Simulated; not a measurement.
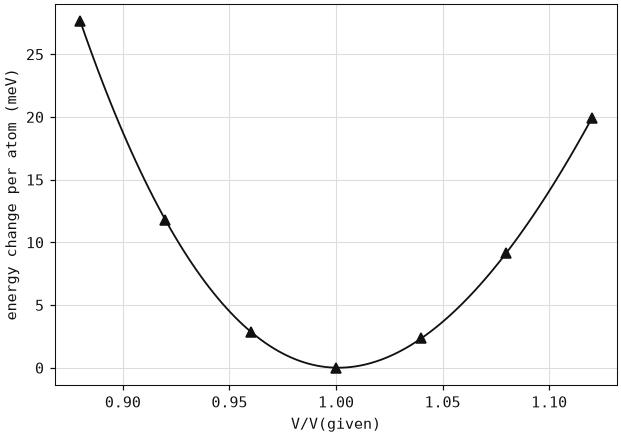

Plotted: energy change per atom against V/V(given).

Calculation: plane-wave DFT, scalar-relativistic PAW made under PBE with cores redone for the functional, no dispersion; the given relaxed cell is scaled uniformly, energy at zero smearing counts from the unscaled cell, pressure at the given Fermi-Dirac smearing is positive in compression. Level: revPBE, no spin polarisation.

For which of these solids was it computed?
A. Ba, P6_3/mmc (No. 194), 68.0 Å³/atom
B. Fe, Fd-3m (No. 227), 14.8 Å³/atom
C. Cd, P6_3/mmc (No. 194), 23.9 Å³/atom

A, Ba: energy change per atom from 0.00 meV to 27.64 meV, V0 68.06 Å³/atom, B0 7.64 GPa. The others give: Fe, energy change per atom from 0 meV to 118 meV, V0 14.72 Å³/atom, B0 147 GPa; Cd, energy change per atom from 0.00 meV to 48.05 meV, V0 23.87 Å³/atom, B0 33.3 GPa.

For Fe, limits of the calculation: held non-magnetic: a magnetic state may lie lower.

Timing: 21 timed runs behind this (revPBE equation of state; inputs of 2 to 4 atoms) took 1.4 to 9.8 s of wall time each (median 4.1 s), on 2 threads of Arm Neoverse V1 (where recorded). Some hosts were shared, so the times are rough. The program was a development build.
